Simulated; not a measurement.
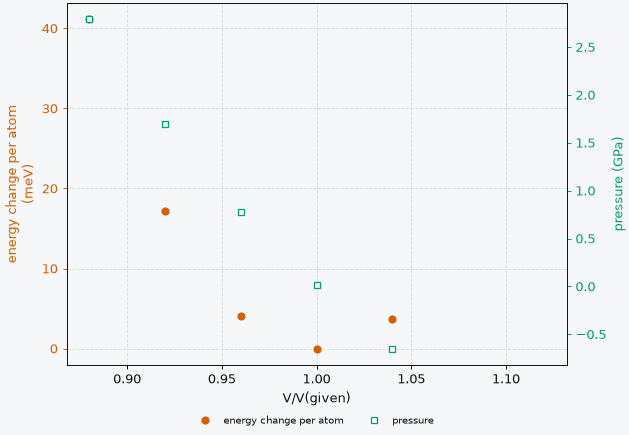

The picture above shows the energy change per atom and pressure against V/V(given) for Ca, space group P6_3/mmc (No. 194).

The given structure:
```
Ca
1.0
     3.93612    0.00000    0.00000
    -1.96806    3.40878    0.00000
     0.00000    0.00000   12.91202
Ca
4
Direct
  0.00000 0.00000 0.00000
  0.00000 0.00000 0.50000
  0.33333 0.66667 0.25000
  0.66667 0.33333 0.75000
```

Computed with an electronic-structure code: plane-wave DFT, scalar-relativistic PAW made under PBE with cores redone for the functional, no dispersion; the given relaxed cell is scaled uniformly, energy at zero smearing counts from the unscaled cell, pressure at the given Fermi-Dirac smearing is positive in compression. Level: r2SCAN, no spin polarisation.

wave cutoff 500 eV; smearing width 0.1 eV; k mesh 10×10×3.

V(given) is 43.31 Å³/atom.

The points at V/V(given) 1.08 and 1.12 are left out of the plot. What values does the calculation give there?

```csv
V/V(given),energy change per atom (meV),pressure (GPa)
1.08,13.84,-1.20
1.12,29.49,-1.67
```

Time and hardware: 7 timed runs behind this (r2SCAN equation of state; inputs of 4 atoms) needed 16 to 35 s of wall time each (median 24 s), on one thread of Intel Xeon Platinum 8259CL (Skylake/Cascade Lake). The hosts were shared with other jobs. The program was a development build.
